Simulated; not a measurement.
# Density-of-states calculation of TiSi₂

TiSi₂ (disordered cell, 18 atoms in the cell), computed with DFT PBE, scalar-relativistic, plane waves, PAW, no spin polarisation.

It belongs to a series of runs on one base structure; here: the last frame of the dynamics, relaxed. Figures and captions count atoms from 1; the log counts them from 0 in places.

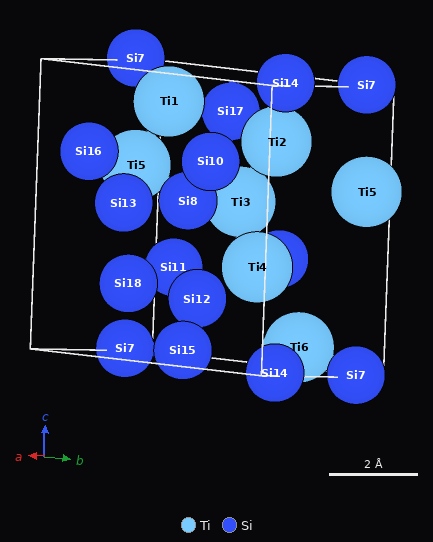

**Figure 1.** The structure (spheres-only view of the cell of the calculation, seen at an oblique angle; atoms are numbered from 1 in the order of the input). An atom can appear more than once, as a periodic image.

The input:
```yaml
crystal:
  lattice:
    - [6.727641, 0.454709, -0.296816]
    - [0.461271, 6.319122, -0.361798]
    - [-0.277437, -0.363103, 6.685841]
  atoms:
    - { symbol: Ti, position: [0.490299552, 0.2893007578, 0.8830881721] }
    - { symbol: Ti, position: [0.5070678534, 0.7686323856, 0.7890611979] }
    - { symbol: Ti, position: [0.2129017528, 0.4674880863, 0.555969182] }
    - { symbol: Ti, position: [0.7691191912, 0.8426753506, 0.3607728525] }
    - { symbol: Ti, position: [0.1388910722, 0.9709725652, 0.6373217898] }
    - { symbol: Ti, position: [0.1365193749, 0.7022555419, 0.0767832139] }
    - { symbol: Si, position: [0.2760879188, 0.026924926, 0.0100795656] }
    - { symbol: Si, position: [0.6205384603, 0.4558862611, 0.5558120967] }
    - { symbol: Si, position: [0.3992551093, 0.7432675657, 0.3827284027] }
    - { symbol: Si, position: [0.8979731999, 0.6933799646, 0.7106059822] }
    - { symbol: Si, position: [0.0665194053, 0.113875131, 0.2987458676] }
    - { symbol: Si, position: [0.327298581, 0.3581869621, 0.2115115074] }
    - { symbol: Si, position: [0.4543573871, 0.092342658, 0.5154889504] }
    - { symbol: Si, position: [0.7778439984, 0.9406484877, 0.0056957365] }
    - { symbol: Si, position: [0.7748028624, 0.5394782971, 0.046398078] }
    - { symbol: Si, position: [0.7836214611, 0.1078487948, 0.6923961803] }
    - { symbol: Si, position: [0.0720419614, 0.3381745328, 0.8564155808] }
    - { symbol: Si, position: [0.7122574618, 0.2608533581, 0.2518170166] }
basis:
  ecutwfc: 420
kpoints:
  mp_grid: { grid: [5, 5, 5] }
hamiltonian:
  xc: pbe
scf:
  occupations: { method: gaussian, width: 0.1 }
  n_extra_bands: 9
output:
  forces: true
  stress: true
  eigenvalues: true
  populations: true
  dos:
    method: { smearing: { sigma: 0.1, scheme: gaussian } }
    projected: true
    de: 0.02
```

Hardware: 2 threads of AMD EPYC (Zen 3), 189 GiB of memory available, shared host.

Command:
```bash
dft run input.yaml --threads 2 --pin off --max-ram 5120MiB --backend cpu --events-out ev --progress --plain --runs-dir out
```

Log:
```
scf.n_extra_bands = 9 over 60 filled bands (N_el = 120.0): the run solves 69 bands
Engine: dft, x86_64-unknown-linux-gnu
Pseudopotentials: kind: paw
Pseudopotential: Ti, paw, valence charge 12, recommended cutoff 420 eV (normal), Ti.paw
Pseudopotential: Si, paw, valence charge 4, recommended cutoff 420 eV (normal), Si.paw
Functional definition: PBE
  parameter kappa = 0.804
  parameter beta = 0.06672455060314922
  exchange = pbe_x(kappa = kappa, mu = beta*pi^2/3)
  correlation = pbe_c(beta = beta)
Crystal: 18 atoms, lattice volume = 281.523 Å³
Basis set: ecut = 420 eV, 5529 PW (Γ), exchange–correlation on 96×90×90 points (8 copies of the dense FFT grid, shifted against one another)
Bands: 69, of which v1, the nominal top of the filled ones, is band 60 counted from 1 (59 counted from 0)
Symmetry: 1 space group operations
Space group: P1 (ITA 1), of the structure as read, at distance tolerance 6.6e-5 Å
k-points: 63 of 125 (time reversal used)
Non-local potential: Ti, projectors of the file, l = 0: 3, l = 1: 2, l = 2: 3, l = 3: 1
Non-local potential: Si, projectors of the file, l = 0: 2, l = 1: 2, l = 2: 2
PAW form: soft (Blöchl's): semilocal exchange-correlation on the pseudo side does not see the compensation charge
PAW one-centre angular grid: Ti, 590 points (default); XC on 64 Gauss nodes
PAW one-centre angular grid: Si, 110 points (default); XC on 64 Gauss nodes
Initial density: superposition of atomic densities (neutral atoms: chi_scale 0, normalization atom), corrected by the library's trained network
Initial wavefunctions: pseudopotential atomic-orbital guess
Functional: x = pbe(κ = 0.804, μ = 0.2195149727645171), c = pbe(β = 0.06672455060314922)
SCF iter   1: F=—  HF=-22631.572771 eV  |F-HF|=—  |Δ(HF+E_count)|=         —  Δρ=5.53e-3  dr2=1.29e-1  ethr=1.77e-3  ⟨swp⟩=7.1  Hψ=19128  notcnv=0
preconditioner: auto → Kerker (q_TF=auto, 2.367 Å⁻¹)  [metal: Δε(μ)=0.014 eV  Ē_g=5.229 eV  σ=0.100 eV  W_gap=0.08  n_scr=64 (ndim 8)  ℏωp=18.8 eV  f_vac=0.000  D(μ)=8.82/eV (n_scr^D=66)]
SCF iter   2: F=—  HF=-22631.563869 eV  |F-HF|=—  |Δ(HF+E_count)|=   8.90e-3  Δρ=2.69e-3  dr2=2.38e-2  ethr=1.08e-4  ⟨swp⟩=1.5  Hψ=5135  notcnv=0
SCF iter   3: F=—  HF=-22631.562367 eV  |F-HF|=—  |Δ(HF+E_count)|=   1.50e-3  Δρ=8.08e-4  dr2=2.55e-3  ethr=1.98e-5  ⟨swp⟩=2.1  Hψ=5496  notcnv=0
SCF iter   4: F=—  HF=-22631.562230 eV  |F-HF|=—  |Δ(HF+E_count)|=   1.37e-4  Δρ=2.97e-4  dr2=3.14e-4  ethr=2.12e-6  ⟨swp⟩=2.1  Hψ=5988  notcnv=0
SCF iter   5: F=—  HF=-22631.562198 eV  |F-HF|=—  |Δ(HF+E_count)|=   3.22e-5  Δρ=8.64e-5  dr2=3.09e-5  ethr=2.62e-7  ⟨swp⟩=2.7  Hψ=8185  notcnv=0
SCF iter   6: F=—  HF=-22631.562080 eV  |F-HF|=—  |Δ(HF+E_count)|=   1.18e-4  Δρ=2.82e-5  dr2=3.18e-6  ethr=2.58e-8  ⟨swp⟩=2.2  Hψ=5724  notcnv=0  defer=1
SCF iter   7: F=—  HF=-22631.562080 eV  |F-HF|=—  |Δ(HF+E_count)|=   4.60e-9  Δρ=7.02e-6  dr2=2.40e-7  ethr=2.65e-9  ⟨swp⟩=2.1  Hψ=5719  notcnv=0  defer=1
SCF iter   8: F=-22631.562080 eV  HF=-22631.562080 eV  |F-HF|=1.20e-8  |Δ(HF+E_count)|=   3.26e-9  Δρ=2.24e-6  dr2=2.35e-8  ethr=8.33e-11  ⟨swp⟩=12.6  Hψ=17575  notcnv=0
SCF 1 converged in 8 iterations: F = -22631.562080 eV  dr2 = 2.35e-8
  greatest PAW one-centre occupation: 0.999 electrons in one spin orbital (limit 2), on the Ti atom at site 1 (counted from 0), in its partial waves of l = 0
```

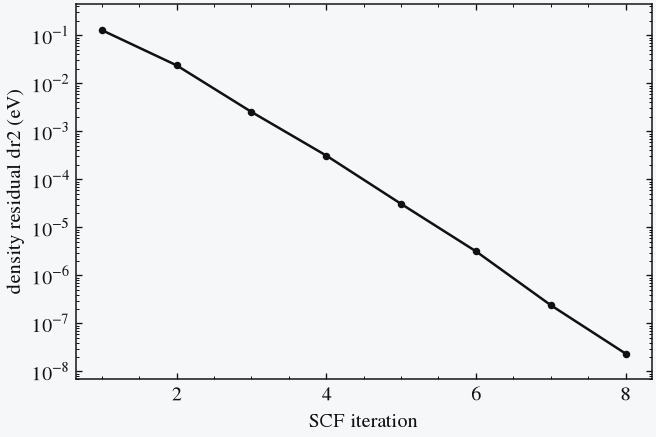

**Figure 2.** Convergence of the self-consistent field: density residual dr2 against the SCF iteration. The residual falls at every step.

```
SCF converged after 8 iterations
Free energy (F): -22631.562080 eV
Harris-Foulkes:  -22631.562080 eV  (|F-HF|=1.20e-8)
Internal energy: -22631.517135 eV  (E = F + TS)
E sigma→0 (E₀):  -22631.539608 eV
Entropy (-TS):   -0.044945 eV (-2.497 meV/atom)
Fermi energy:    11.240327 eV
--- Per-component energies (eV) ---
  E_band       = -843.732156
  E_kinetic    = 2140.986187
  E_local      = -6962.224459  (includes V_loc(G=0)·N_el)
  E_nonlocal   = 357.195299
  E_hartree    = 2993.506237
  E_xc         = -1260.898003
  E_vxc        = -1311.411463  (∫ρ·V_xc dr)
  E_paw        = -12438.243925  (= ΣΔE_a)
  E_vpaw       = -1055.290251  (= ΣTr[D̂ρ^β])
  E_aug_tail   = 0.000801  (compensation charges beyond the density's cutoff)
  E_ewald      = -7461.839271
  E_smearing   = -0.044945  (= −TS)
  E_closure    = -0.000000  (closes the sum)
  Σ components = -22631.562080   (vs F -22631.562080, Δ=0.00e0)
--- Forces (eV/Å), atoms counted from 1 ---
  atom   1  Ti    -0.01078673     0.04880034     0.04350060
  atom   2  Ti     0.01510912    -0.03519559    -0.00687373
  atom   3  Ti    -0.02685851     0.00552129    -0.00069299
  atom   4  Ti    -0.01273082    -0.03382891    -0.01810351
  atom   5  Ti     0.01953913     0.03538424     0.05847342
  atom   6  Ti    -0.03935815    -0.00931565    -0.00008824
  atom   7  Si     0.00199594    -0.02344650     0.01116757
  atom   8  Si     0.00258171     0.03626980     0.02426866
  atom   9  Si    -0.03948278    -0.01909907     0.00822229
  atom  10  Si     0.00256226    -0.03280000    -0.02158007
  atom  11  Si    -0.01915930     0.00154767    -0.03431024
  atom  12  Si     0.02741774     0.01580037     0.02624231
  atom  13  Si     0.02887217    -0.02448562    -0.05331722
  atom  14  Si    -0.03211866     0.00066971    -0.00012941
  atom  15  Si     0.01918491     0.01747751     0.02757299
  atom  16  Si     0.03413471    -0.00553884    -0.01052641
  atom  17  Si     0.00035169     0.01414481    -0.02644677
  atom  18  Si     0.02876500     0.00810223    -0.02735169
  max |Σ_I F_I| component: 2.76e-5 eV/Å
--- Stress (GPa, compression-positive) ---
       -0.028231       0.071446       0.054121
        0.071446       0.326168      -0.055175
        0.054121      -0.055175      -0.070361
  P = ⅓ Tr σ = 0.0759 GPa (0.759 kbar)
--- Band table (eV; the first three rows and the last of 63) ---
  k-point 0: bands = ["-45.6448", "-45.6298", "-45.5910", "-45.5649", "-45.4706", "-45.3022", "-22.0090", "-21.9947", "-21.9751", "-21.9479", "-21.9313", "-21.9295", "-21.9123", "-21.8975", "-21.8812", "-21.8688", "-21.8381", "-21.8140", "-21.7937", "-21.7884", "-21.7239", "-21.6722", "-21.6101", "-21.5056", "-1.4550", "0.6423", "0.9264", "1.8075", "2.0812", "2.4101", "3.2809", "3.5959", "4.0377", "4.2888", "4.9655", "5.2331", "5.9951", "6.2372", "6.2520", "6.6672", "6.8229", "7.7035", "7.7625", "7.9947", "8.2484", "8.4322", "8.8520", "9.0024", "9.1755", "9.3426", "9.4971", "9.6631", "9.9583", "10.1740", "10.6172", "10.6884", "10.8352", "10.9086", "11.0601", "11.3242", "11.4046", "11.5793", "11.7002", "11.8690", "12.0126", "12.2010", "12.3198", "12.3728", "12.6096"]
  k-point 1: bands = ["-45.6448", "-45.6298", "-45.5910", "-45.5649", "-45.4706", "-45.3022", "-22.0092", "-21.9942", "-21.9750", "-21.9480", "-21.9354", "-21.9260", "-21.9122", "-21.8972", "-21.8813", "-21.8684", "-21.8363", "-21.8157", "-21.7941", "-21.7884", "-21.7239", "-21.6722", "-21.6102", "-21.5057", "-1.3363", "0.1917", "1.1494", "1.9031", "2.1388", "2.4480", "3.2438", "3.5558", "3.9322", "4.2847", "4.7705", "5.1703", "6.0079", "6.2022", "6.6204", "6.7331", "7.2896", "7.5282", "7.7403", "7.9516", "8.1652", "8.4561", "8.9432", "9.1880", "9.2428", "9.3081", "9.4529", "9.6730", "9.9517", "10.1483", "10.4454", "10.5891", "10.7159", "10.9205", "11.0524", "11.1945", "11.4638", "11.6218", "11.8050", "11.8254", "11.9279", "12.1220", "12.3077", "12.4284", "12.6003"]
  k-point 2: bands = ["-45.6448", "-45.6298", "-45.5910", "-45.5649", "-45.4706", "-45.3022", "-22.0096", "-21.9934", "-21.9749", "-21.9481", "-21.9388", "-21.9238", "-21.9120", "-21.8967", "-21.8815", "-21.8677", "-21.8322", "-21.8196", "-21.7947", "-21.7884", "-21.7239", "-21.6722", "-21.6103", "-21.5059", "-0.9976", "-0.4313", "1.3148", "2.0280", "2.3082", "2.4535", "3.0415", "3.5381", "3.8314", "4.1080", "4.6630", "5.1331", "6.1699", "6.4061", "6.6964", "7.1715", "7.2490", "7.5476", "7.8839", "8.0574", "8.1916", "8.6818", "8.8235", "8.8861", "9.1613", "9.3992", "9.6204", "9.7326", "9.9691", "10.1112", "10.2445", "10.3707", "10.6055", "10.7972", "11.0140", "11.1169", "11.4767", "11.6118", "11.7685", "11.9015", "12.0460", "12.1262", "12.1873", "12.4662", "12.5541"]
  k-point 62: bands = ["-45.6448", "-45.6298", "-45.5908", "-45.5649", "-45.4707", "-45.3022", "-22.0092", "-21.9944", "-21.9741", "-21.9462", "-21.9372", "-21.9247", "-21.9099", "-21.8945", "-21.8776", "-21.8668", "-21.8316", "-21.8204", "-21.7965", "-21.7881", "-21.7307", "-21.6747", "-21.6113", "-21.5062", "-0.8372", "-0.1155", "0.6532", "1.4129", "1.9402", "2.5059", "3.5374", "3.9450", "4.1591", "4.4826", "5.0396", "5.1850", "5.9816", "6.3395", "6.4948", "6.9842", "7.1866", "7.4464", "7.9163", "8.1349", "8.3053", "8.6634", "8.7141", "8.9766", "9.1374", "9.3211", "9.3649", "9.6967", "9.9130", "10.0560", "10.2610", "10.4653", "10.6224", "10.7484", "10.9742", "11.1792", "11.3342", "11.5144", "11.5799", "11.7184", "11.9879", "12.0822", "12.2134", "12.4282", "12.5781"]
--- Löwdin populations: 18 sites ---
  site symbol       q [e]
     0     Ti     11.5605
     1     Ti     11.5420
     2     Ti     11.5317
     3     Ti     11.4927
     4     Ti     11.6073
     5     Ti     11.5242
     6     Si      4.2019
     7     Si      4.0257
     8     Si      4.1898
     9     Si      4.1948
    10     Si      4.0872
    11     Si      4.0955
    12     Si      4.1280
    13     Si      4.0799
    14     Si      4.1716
    15     Si      4.0493
    16     Si      4.1429
    17     Si      4.0181
  spilling = 0.011308 (of n_electrons = 120.000000)
```

File populations.tsv:
```
# site	symbol	l	j	q
# orbitals = lowdin
# n_electrons = 120.000000
# spilling = 0.011308
0	Ti	0_3S	-	1.898819
0	Ti	0_4S	-	0.538629
0	Ti	1_3P	-	5.986994
0	Ti	2_3D	-	3.136042
1	Ti	0_3S	-	1.895631
1	Ti	0_4S	-	0.565890
1	Ti	1_3P	-	5.985369
1	Ti	2_3D	-	3.095064
2	Ti	0_3S	-	1.904851
2	Ti	0_4S	-	0.540685
2	Ti	1_3P	-	5.987167
2	Ti	2_3D	-	3.098998
3	Ti	0_3S	-	1.907699
3	Ti	0_4S	-	0.526566
3	Ti	1_3P	-	5.986375
3	Ti	2_3D	-	3.072103
4	Ti	0_3S	-	1.887645
4	Ti	0_4S	-	0.549068
4	Ti	1_3P	-	5.984214
4	Ti	2_3D	-	3.186375
5	Ti	0_3S	-	1.902993
5	Ti	0_4S	-	0.527956
5	Ti	1_3P	-	5.986409
5	Ti	2_3D	-	3.106864
6	Si	0_3S	-	1.280005
6	Si	1_3P	-	2.921860
7	Si	0_3S	-	1.280219
7	Si	1_3P	-	2.745448
8	Si	0_3S	-	1.302287
8	Si	1_3P	-	2.887556
9	Si	0_3S	-	1.295141
9	Si	1_3P	-	2.899637
10	Si	0_3S	-	1.346147
10	Si	1_3P	-	2.741018
11	Si	0_3S	-	1.300513
11	Si	1_3P	-	2.795020
12	Si	0_3S	-	1.262855
12	Si	1_3P	-	2.865099
13	Si	0_3S	-	1.268359
13	Si	1_3P	-	2.811555
14	Si	0_3S	-	1.371976
14	Si	1_3P	-	2.799647
15	Si	0_3S	-	1.284653
15	Si	1_3P	-	2.764628
16	Si	0_3S	-	1.300592
16	Si	1_3P	-	2.842343
17	Si	0_3S	-	1.237870
17	Si	1_3P	-	2.780220
```

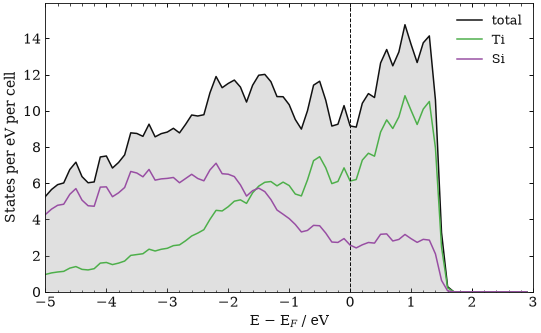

**Figure 3.** Density of states (projected on Löwdin-orthogonalised atomic shells), with energies from the Fermi level. There are states at the Fermi level: a metal at this level of theory.

Key numbers:

```json
{"quantity": "outcome", "value": "converged"}
{"quantity": "electrons treated", "value": "120"}
{"quantity": "free energy", "value": "−22631.5621 eV"}
{"quantity": "Fermi energy", "value": "11.240 eV"}
{"quantity": "gap on the k-point mesh", "value": "none (metallic)"}
{"quantity": "pressure", "value": "0.08 GPa"}
{"quantity": "largest force (length of the vector)", "value": "0.071 eV/Å"}
{"quantity": "wall time", "value": "3.2 min (CPU time 6.2 min)"}
{"quantity": "peak memory", "value": "1.1 GiB"}
```
